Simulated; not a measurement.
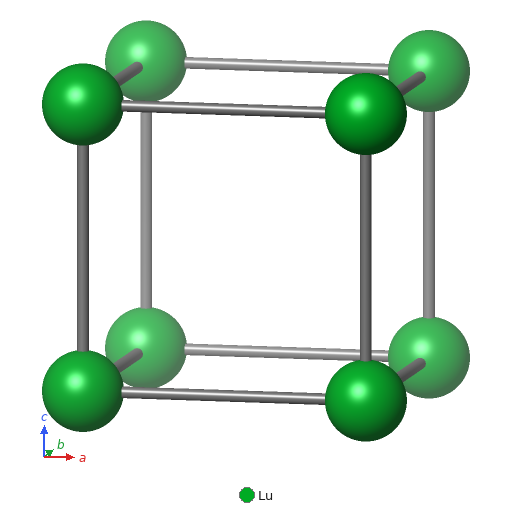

System: Lu, space group Pm-3m (No. 221). The picture shows the conventional cell.

Starting cell:
```
CELL_PARAMETERS angstrom
3.24879 0.00000 0.00000
0.00000 3.24879 0.00000
0.00000 0.00000 3.24879
ATOMIC_POSITIONS crystal
Lu 0.00000 0.00000 0.00000
```

Input of one of the runs behind the figure:
```
crystal:
  lattice:
    - [3.2048844647, 0.0, 0.0]
    - [0.0, 3.2048844647, 0.0]
    - [0.0, 0.0, 3.2048844647]
  atoms:
    - { symbol: Lu, position: [0.0, 0.0, 0.0] }
hamiltonian:
  xc: blyp
  pseudopotentials:
    kind: paw
    paw:
      Lu: "pseudopotentials/Lu.paw"
basis:
  ecutwfc: 420
  fft_grid_basis: typed
kpoints:
  mp_grid: { grid: [11, 11, 11], shift: [0, 0, 0] }
magnetization:
  spin_polarized: false
scf:
  occupations: { method: fermi_dirac, width: 0.1 }
  lower_state_search: "off"
output:
  stress: true
```

Method: plane-wave DFT, scalar-relativistic PAW made under PBE with cores redone for the functional, no dispersion; the given relaxed cell is scaled uniformly, energy at zero smearing counts from the unscaled cell, pressure at the given Fermi-Dirac smearing is positive in compression. Level: BLYP, no spin polarisation.

wave cutoff 420 eV; smearing width 0.1 eV; k mesh 11×11×11.

V(given) is 34.29 Å³/atom.

Describe the result: the energy change per atom and pressure against V/V(given). The V/V(given) takes the values 0.88, 0.92, 0.96, 1.00, 1.04, 1.08, 1.12.

A third-order Birch–Murnaghan fit gives V0 = 34.15 Å³/atom, B0 = 27.6 GPa and B′ = 3.5. The energy change per atom is 47.74 meV at V/V(given) 0.88 and 38.27 meV at 1.12; the lowest computed point is at V/V(given) 1.00 (0.00 meV), and no other minimum shows. The pressure falls from 4.21 GPa at V/V(given) 0.88 to −2.49 GPa at 1.12, and changes sign near 1.00.

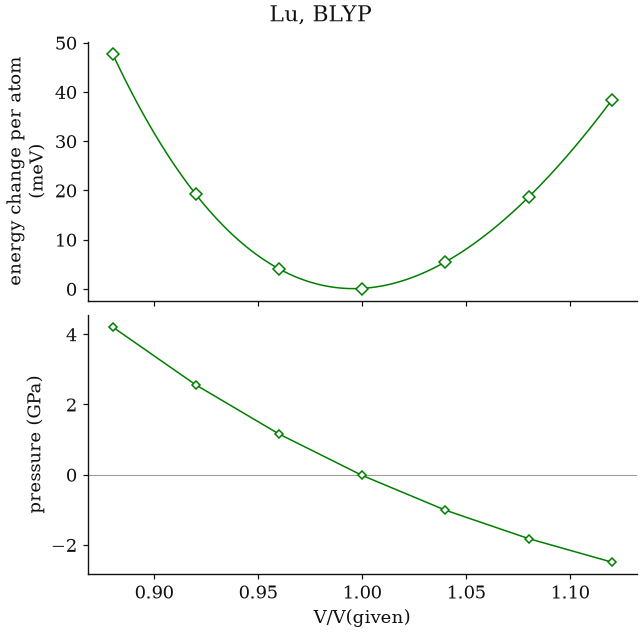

Timing: 7 timed runs behind this (BLYP equation of state) took 0.75 to 1.2 s of wall time each (median 0.97 s), on 2 threads (processor not recorded). The program was a development build.
